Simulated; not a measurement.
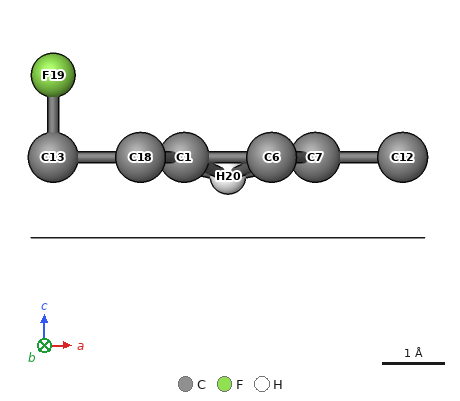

This is the input geometry for a relaxation of a slab of composition HC18F. The picture is a ball-and-stick view of the cell of the calculation, outlined in the plane, without the vacuum (origin shifted), seen along the b axis.

It is HF on graphene monolayer, set down by a guess. The run was meant to prepare an end point of a later path (dissociation) calculation, from a guessed geometry; whether the relaxed structure still is that end point isn't judged here.

Method: DFT PBE-D3(BJ), scalar-relativistic, plane waves, PAW.

Input
```yaml
crystal:
  lattice:
    - [7.398, 0.0, 0.0]
    - [-3.699, 6.406856, 0.0]
    - [0.0, 0.0, 13.0]
  atoms:
    - { symbol: C, position: [0.0, 0.0, 0.07692308] }
    - { symbol: C, position: [0.22222222, 0.11111111, 0.07692308] }
    - { symbol: C, position: [0.0, 0.33333333, 0.07692308] }
    - { symbol: C, position: [0.22222222, 0.44444444, 0.07692308] }
    - { symbol: C, position: [0.0, 0.66666666, 0.07692308] }
    - { symbol: C, position: [0.22222222, 0.77777777, 0.07692308] }
    - { symbol: C, position: [0.33333333, 0.0, 0.07692308] }
    - { symbol: C, position: [0.55555556, 0.11111111, 0.07692308] }
    - { symbol: C, position: [0.33333333, 0.33333333, 0.07692308] }
    - { symbol: C, position: [0.55555555, 0.44444444, 0.07692308] }
    - { symbol: C, position: [0.33333333, 0.66666666, 0.07692308] }
    - { symbol: C, position: [0.55555555, 0.77777777, 0.07692308] }
    - { symbol: C, position: [0.66666667, 0.0, 0.07692308] }
    - { symbol: C, position: [0.88888889, 0.11111111, 0.07692308] }
    - { symbol: C, position: [0.66666667, 0.33333333, 0.07692308] }
    - { symbol: C, position: [0.88888889, 0.44444444, 0.07692308] }
    - { symbol: C, position: [0.66666666, 0.66666666, 0.07692308] }
    - { symbol: C, position: [0.88888889, 0.77777777, 0.07692308] }
    - { symbol: F, position: [0.66666667, 0.0, 0.18] }
    - { symbol: H, position: [1.11111111, 0.22222222, 0.05307692] }
basis:
  ecutwfc: 420.0
kpoints:
  mp_grid: { grid: [2, 2, 1] }
hamiltonian:
  xc: pbe
  dispersion: d3bj
scf:
  occupations: { method: gaussian, width: 0.02 }
  lower_state_search: "off"
relax:
  f_tol: 0.03
  max_steps: 60
  adjacent_minimum: "off"
output:
  write_density: true
  write_potential: true
  elf: true
  volumetric_format: npy
```

Command:
```bash
dft run input.yaml --threads 1 --pin off --max-ram 3072MiB --backend cpu --events-out ev --progress --plain --runs-dir out
```

Predict the outcome.

Answer. H20 moves most relative to the structure's centre: 1.97 Å at 57° to the normal (−c side). By element the largest moves are H 1.97 Å, F 0.60 Å, C 0.41 Å. The cell stays as it was. Among the contacts that change: C9–H20 1.457 → 3.419 Å, C2–H20 1.457 → 3.053 Å, C1–H20 1.457 → 2.092 Å, C14–H20 1.457 → 1.116 Å. Among the angles between lasting bonds that change: C14–C13–F19 90.0° → 107.6°, C8–C13–F19 90.0° → 105.7°, C8–C13–C14 120.0° → 111.1°. Over 15 geometry steps the energy falls by 7.354 eV per cell of the calculation. The largest force component goes from 11 to 0.011 eV/Å.

History of the run:

| step | E − E(0), meV/atom | largest force component, eV/Å |
| --- | --- | --- |
| 0 | 0.00 | 10.7727 |
| 1 | -109.33 | 4.6693 |
| 2 | -165.13 | 2.0829 |
| 3 | -190.15 | 1.5610 |
| 4 | -216.69 | 2.2190 |
| 5 | -248.80 | 2.5023 |
| 6 | -280.96 | 2.1569 |
| 7 | -310.41 | 1.5535 |
| 8 | -332.37 | 1.2501 |
| 9 | -348.18 | 0.8837 |
| 10 | -359.89 | 0.8052 |
| 11 | -362.39 | 2.1281 |
| 12 | -367.25 | 0.3520 |
| 13 | -367.66 | 0.1365 |
| 14 | -367.71 | 0.0464 |
| 15 | -367.72 | 0.0107 |

Final geometry:

```xyz
20
Lattice="7.3980 0.0000 0.0000 -3.6990 6.4069 0.0000 0.0000 0.0000 13.0000" Properties=species:S:1:pos:R:3 pbc="T T T"
C     0.0851    0.0103    0.9441
C     1.3000    0.7384    0.9820
C    -1.1816    2.2042    0.9441
C     0.0564    2.8923    0.9820
C    -2.3879    4.3164    1.0835
C    -1.1683    5.0205    1.1020
C     2.5267    0.0427    1.0798
C     3.7418    0.7709    1.1141
C     1.2951    2.1715    0.9587
C     2.5173    2.8771    0.9664
C     0.0673    4.3024    1.0798
C     1.3055    4.9907    1.1141
C     5.0235    0.0528    1.3998
C     6.1917    0.7273    0.7138
C     3.7541    2.1574    1.0154
C     5.0128    2.8882    1.0356
C     2.5124    4.3081    1.0154
C     3.7747    5.0328    1.0356
F     5.2291    0.1715    2.8344
H     5.9652    0.5965   12.6294
```

The end point in the same view:

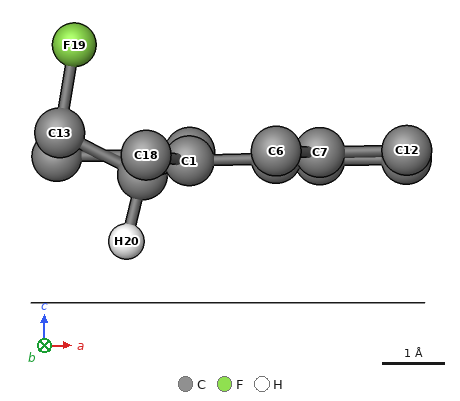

Limits of the set-up: the periodic images lie only 7.4 Å apart, so the values are limited by the cell's size.

Time and hardware: the PBE-D3(BJ) relaxation behind this (20 atoms in its input) took 2.1 min (wall time) on one thread of Arm Neoverse V1, with a peak memory of 0.67 GiB. The host was shared with other jobs. The program was a development build.
